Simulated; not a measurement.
System: B, space group R-3m, 12 atoms in the cell, alpha type.

```
B
1.0
     2.43806    1.40761    4.16657
    -2.43806    1.40761    4.16657
     0.00000   -2.81523    4.16657
B
12
Direct
  0.01061 0.65383 0.01061
  0.01061 0.01061 0.65383
  0.65383 0.01061 0.01061
  0.98939 0.34617 0.98939
  0.98939 0.98939 0.34617
  0.34617 0.98939 0.98939
  0.22160 0.62987 0.22160
  0.22160 0.22160 0.62987
  0.62987 0.22160 0.22160
  0.77840 0.37013 0.77840
  0.77840 0.77840 0.37013
  0.37013 0.77840 0.77840
```

Method: DFT PBEsol, scalar-relativistic, plane waves, PAW, no spin polarisation, 8×8×8 k mesh, 420 eV cutoff.

What does the calculation give for the electronic structure? The path is Γ–T–H2|H0–L–Γ–S0|S2–F–Γ.

The material is gapped. The gap along this path is 1.34 eV and indirect, from the valence-band top at T to the conduction-band bottom at Γ; the smallest direct gap is 1.68 eV, between Γ and T. The top valence level at T is a single band, not degenerate (spin aside). The top valence band spans 2.2 eV and the lowest conduction band 1.3 eV. The direct gaps are 3.34 eV at F, 1.70 eV at Γ and 2.47 eV at L.

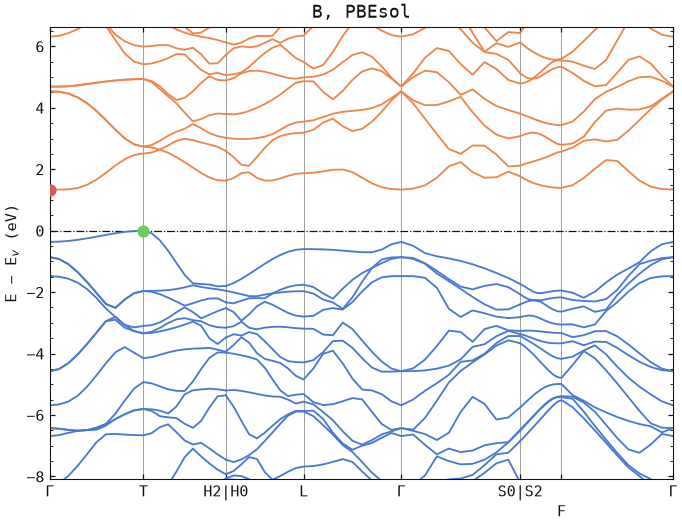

Band structure. Energies are counted from the top of the valence band.

Time and hardware: the PBEsol single point behind this (12 atoms in its input) took 4.8 s on 4 threads (processor not recorded). The program was a development build.
